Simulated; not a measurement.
## HfN: a changed input and its effect

System: HfN (Fm-3m, 2 atoms in the cell).
Method of run 1: DFT, PBEsol, plane waves, PAW, no spin polarisation.

The structure was built on a prototype by a generator; it need not be a known phase. Text and figures count atoms from 1; the logs count them from 0 in places.

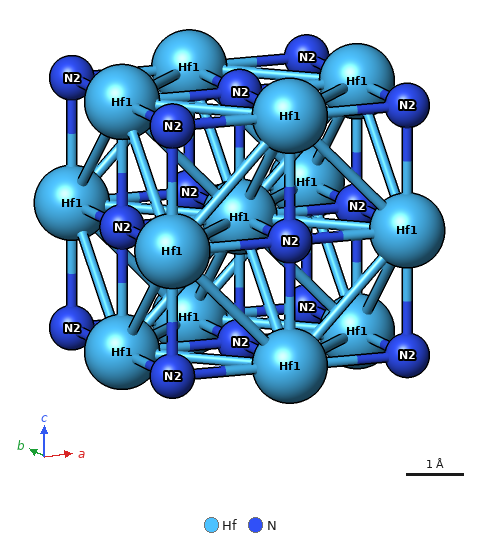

Fig. 1: The structure as given in the input (ball-and-stick view of the cell 4 times as large as that of the calculation, set on its symmetry axes, seen slightly off an axis; atoms are numbered from 1 in the order of the input). Near neighbours in the crystal (not all of them lie inside the picture): Hf has 12 Hf at 3.18 Å and 6 N at 2.25 Å; N has 6 Hf at 2.25 Å.

### Input, run 1
```yaml
crystal:
  lattice:
    - [0.0, 2.2507757608, 2.2507757608]
    - [2.2507757608, 0.0, 2.2507757608]
    - [2.2507757608, 2.2507757608, 0.0]
  atoms:
    - { symbol: Hf, position: [0.5, 0.5, 0.5] }
    - { symbol: "N", position: [0.0, 0.0, 0.0] }
  symmetry: { detect: false }
basis:
  ecutwfc: 420
kpoints:
  mp_grid: { grid: [16, 16, 16] }
hamiltonian:
  xc: pbesol
scf:
  occupations: { method: gaussian, width: 0.1 }
  eigensolver: { kind: davidson }
output:
  forces: true
  eigenvalues: true
  stress: true
```

Launched with:
```bash
dft run input.yaml --threads 2 --pin off --max-ram 4096MiB --backend cpu --events-out ev --progress --plain --runs-dir out
```

Hardware: 2 threads of Intel Xeon (Granite Rapids), 64 GiB of memory available, shared host.

### Output, shortened to warnings, some set-up lines, iterations and results (run 1)
```
Basis set: ecut = 420 eV, 459 PW (Γ), exchange–correlation on 48×48×48 points (8 copies of the dense FFT grid, shifted against one another)
Symmetry: 1 space group operations
k-points: 2052 of 4096 (time reversal used)
Initial density: superposition of atomic densities (neutral atoms: chi_scale 0, normalization atom), corrected by the library's trained network
[...]
SCF iter   1: F=—  HF=-15980.254681 eV  |F-HF|=—  |Δ(HF+E_count)|=         —  Δρ=8.59e-3  dr2=1.47e-2  ethr=1.77e-3  ⟨swp⟩=5.3  Hψ=154156  notcnv=0
SCF iter   2: F=—  HF=-15980.251398 eV  |F-HF|=—  |Δ(HF+E_count)|=   3.28e-3  Δρ=2.42e-3  dr2=9.80e-4  ethr=3.19e-6  ⟨swp⟩=3.4  Hψ=160290  notcnv=0
SCF iter   3: F=—  HF=-15980.251194 eV  |F-HF|=—  |Δ(HF+E_count)|=   2.04e-4  Δρ=8.87e-4  dr2=1.15e-4  ethr=3.16e-6  ⟨swp⟩=3.0  Hψ=79898  notcnv=0
SCF iter   4: F=—  HF=-15980.251160 eV  |F-HF|=—  |Δ(HF+E_count)|=   3.36e-5  Δρ=1.42e-4  dr2=3.95e-6  ethr=3.70e-7  ⟨swp⟩=3.0  Hψ=88381  notcnv=0
SCF iter   5: F=—  HF=-15980.251161 eV  |F-HF|=—  |Δ(HF+E_count)|=   1.04e-6  Δρ=5.39e-5  dr2=3.65e-7  ethr=1.27e-8  ⟨swp⟩=4.0  Hψ=110452  notcnv=0
SCF iter   6: F=-15980.251161 eV  HF=-15980.251161 eV  |F-HF|=1.01e-8  |Δ(HF+E_count)|=   2.33e-8  Δρ=8.98e-6  dr2=1.63e-8  ethr=1.18e-9  ⟨swp⟩=2.6  Hψ=74640  notcnv=0
SCF 1 converged in 6 iterations: F = -15980.251161 eV  dr2 = 1.63e-8
  Residual-converged pass: ⟨swp⟩=3.8  Hψ=109035  notcnv=0  max |occ|·‖R‖ = 6.7e-6 eV (tolerance 6.7e-6 eV)  dr2=1.70e-8  dr2_onsite=3.27e-8  max |Δocc| = 1.1e-8
SCF converged after 6 iterations
Free energy (F): -15980.251161 eV
Harris-Foulkes:  -15980.251161 eV  (|F-HF|=1.01e-8)
Internal energy: -15980.248089 eV  (E = F + TS)
E sigma→0 (E₀):  -15980.249625 eV
Entropy (-TS):   -0.003072 eV (-1.536 meV/atom)
Fermi energy:    23.968169 eV
--- Per-component energies (eV) ---
  E_band       = 186.887947
  E_kinetic    = 557.403968
  E_local      = -4693.685460  (includes V_loc(G=0)·N_el)
  E_nonlocal   = -1192.587428
  E_hartree    = 2229.740974
  E_xc         = -359.058095
  E_vxc        = -344.585409  (∫ρ·V_xc dr)
  E_paw        = -6929.697502  (= ΣΔE_a)
  E_vpaw       = 1400.862917  (= ΣTr[D̂ρ^β])
  E_aug_tail   = 0.000093  (compensation charges beyond the density's cutoff)
  E_ewald      = -5593.643828
  E_core_change = 1.279190  (= ΣΔE_core)
  E_smearing   = -0.003072  (= −TS)
  E_closure    = -0.000000  (closes the sum)
  Σ components = -15980.251161   (vs F -15980.251161, Δ=0.00e0)
--- Forces (eV/Å), atoms counted from 1 ---
  atom   1  Hf    -0.00000001     0.00000001    -0.00000002
  atom   2  N     -0.00000000     0.00000001     0.00000000
  max |Σ_I F_I| component: 2.07e-8 eV/Å
--- Stress (GPa, compression-positive) ---
       -0.001294      -0.000001       0.000000
       -0.000001      -0.001295      -0.000001
        0.000000      -0.000001      -0.001293
  P = ⅓ Tr σ = -0.0013 GPa (-0.013 kbar)
```

The input of run 2 differs as follows (lines with − go, lines with + come):
```diff
-    - [0.0, 2.2507757608, 2.2507757608]
-    - [2.2507757608, 0.0, 2.2507757608]
-    - [2.2507757608, 2.2507757608, 0.0]
+    - [0.0, 2.2590026142, 2.2590026142]
+    - [2.2590026142, 0.0, 2.2590026142]
+    - [2.2590026142, 2.2590026142, 0.0]
-  symmetry: { detect: false }
-  mp_grid: { grid: [16, 16, 16] }
+  mp_grid: { grid: [8, 8, 8] }
-  eigensolver: { kind: davidson }
```

What does this change do to the results?

With the same functional and potentials, run 2 lies 9.8 meV per atom higher (other lines of the input change too). The pressure goes from 0.00 to −2.77 GPa. The volume per atom goes from 11.40 to 11.53 Å³. The SCF takes 7 iterations against 6. The irreducible k-points go from 2052 to 29.

### Output, shortened to warnings, some set-up lines, iterations and results (run 2)
```
Basis set: ecut = 420 eV, 459 PW (Γ), exchange–correlation on 48×48×48 points (8 copies of the dense FFT grid, shifted against one another)
Symmetry: 48 space group operations
k-points: 29 of 512
Initial density: superposition of atomic densities (neutral atoms: chi_scale 0, normalization atom), corrected by the library's trained network
[...]
SCF iter   1: F=—  HF=-15980.235020 eV  |F-HF|=—  |Δ(HF+E_count)|=         —  Δρ=7.63e-3  dr2=1.13e-2  ethr=1.77e-3  ⟨swp⟩=5.0  Hψ=2407  notcnv=0
SCF iter   2: F=—  HF=-15980.231885 eV  |F-HF|=—  |Δ(HF+E_count)|=   3.14e-3  Δρ=2.39e-3  dr2=9.36e-4  ethr=3.66e-5  ⟨swp⟩=1.8  Hψ=889  notcnv=0
SCF iter   3: F=—  HF=-15980.231648 eV  |F-HF|=—  |Δ(HF+E_count)|=   2.37e-4  Δρ=9.28e-4  dr2=1.54e-4  ethr=3.02e-6  ⟨swp⟩=2.1  Hψ=680  notcnv=0
SCF iter   4: F=—  HF=-15980.231620 eV  |F-HF|=—  |Δ(HF+E_count)|=   2.84e-5  Δρ=3.91e-4  dr2=2.21e-5  ethr=4.96e-7  ⟨swp⟩=2.1  Hψ=1027  notcnv=0
SCF iter   5: F=—  HF=-15980.231587 eV  |F-HF|=—  |Δ(HF+E_count)|=   3.32e-5  Δρ=1.12e-4  dr2=1.69e-6  ethr=7.13e-8  ⟨swp⟩=2.6  Hψ=1068  notcnv=0
SCF iter   6: F=—  HF=-15980.231588 eV  |F-HF|=—  |Δ(HF+E_count)|=   1.90e-6  Δρ=1.85e-5  dr2=5.02e-8  ethr=3.23e-10  ⟨swp⟩=5.2  Hψ=2960  notcnv=0
SCF iter   7: F=-15980.231588 eV  HF=-15980.231588 eV  |F-HF|=2.36e-8  |Δ(HF+E_count)|=   1.26e-7  Δρ=5.48e-6  dr2=4.57e-9  ethr=1.62e-10  ⟨swp⟩=4.7  Hψ=2115  notcnv=0
SCF 1 converged in 7 iterations: F = -15980.231588 eV  dr2 = 4.57e-9
SCF converged after 7 iterations
Free energy (F): -15980.231588 eV
Harris-Foulkes:  -15980.231588 eV  (|F-HF|=2.36e-8)
Internal energy: -15980.227250 eV  (E = F + TS)
E sigma→0 (E₀):  -15980.229419 eV
Entropy (-TS):   -0.004339 eV (-2.169 meV/atom)
Fermi energy:    23.690666 eV
--- Per-component energies (eV) ---
  E_band       = 177.998115
  E_kinetic    = 556.527937
  E_local      = -4724.685906  (includes V_loc(G=0)·N_el)
  E_nonlocal   = -1192.715640
  E_hartree    = 2240.895341
  E_xc         = -358.775784
  E_vxc        = -344.213132  (∫ρ·V_xc dr)
  E_paw        = -6929.479630  (= ΣΔE_a)
  E_vpaw       = 1401.296504  (= ΣTr[D̂ρ^β])
  E_aug_tail   = 0.000093  (compensation charges beyond the density's cutoff)
  E_ewald      = -5573.272852
  E_core_change = 1.279190  (= ΣΔE_core)
  E_smearing   = -0.004339  (= −TS)
  E_closure    = 0.000000  (closes the sum)
  Σ components = -15980.231588   (vs F -15980.231588, Δ=0.00e0)
--- Forces (eV/Å), atoms counted from 1 ---
  atom   1  Hf     0.00000000    -0.00000000     0.00000000
  atom   2  N     -0.00000000     0.00000000     0.00000000
  max |Σ_I F_I| component: 1.06e-28 eV/Å
--- Stress (GPa, compression-positive) ---
       -2.774596      -0.000000      -0.000000
       -0.000000      -2.774596       0.000000
       -0.000000      -0.000000      -2.774596
  P = ⅓ Tr σ = -2.7746 GPa (-27.746 kbar)
```

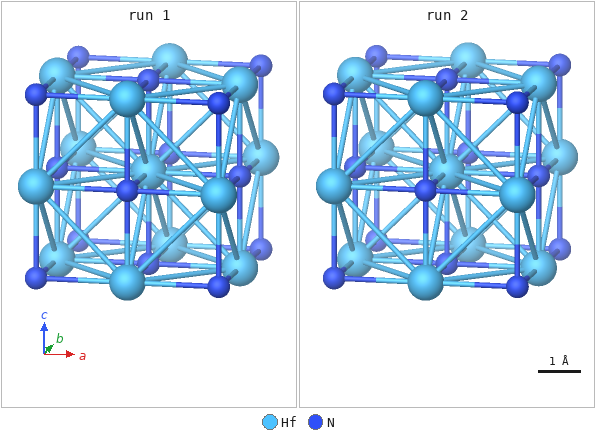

Fig. 2: The two input geometries at one scale (ball-and-stick view of the cell 4 times as large as that of the calculation, set on its symmetry axes, seen slightly off an axis). No atom moves by more than 0.005 Å relative to the cell. The volume changes by +1.1 %, with a = b = c 4.502 → 4.518 Å (+0.4 %). Among the contacts that change: Hf–Hf 3.183 → 3.195 Å, Hf–N 2.251 → 2.259 Å.

### The two runs side by side

| quantity | run 1 | run 2 |
| --- | --- | --- |
| outcome | converged | converged |
| free energy per atom (eV) | −7990.1256 | −7990.1158 |
| energy per atom, smearing taken to zero (eV) | −7990.1248 | −7990.1147 |
| gap on the mesh (eV) | 0.00 | 0.00 |
| pressure (GPa) | 0.00 | −2.77 |
| volume per atom (Å³) | 11.40 | 11.53 |
| largest force (eV/Å) | 0.000 | 0.000 |
| SCF iterations | 6 | 7 |
| irreducible k-points | 2052 | 29 |
| plane waves at Γ | 459 | 459 |
| wall time (shared host) | 30 s | 0.51 s |

For both runs: Spin–orbit coupling is left out, which matters for Hf. The cell holds an odd number of electrons but the run has no spin polarisation.
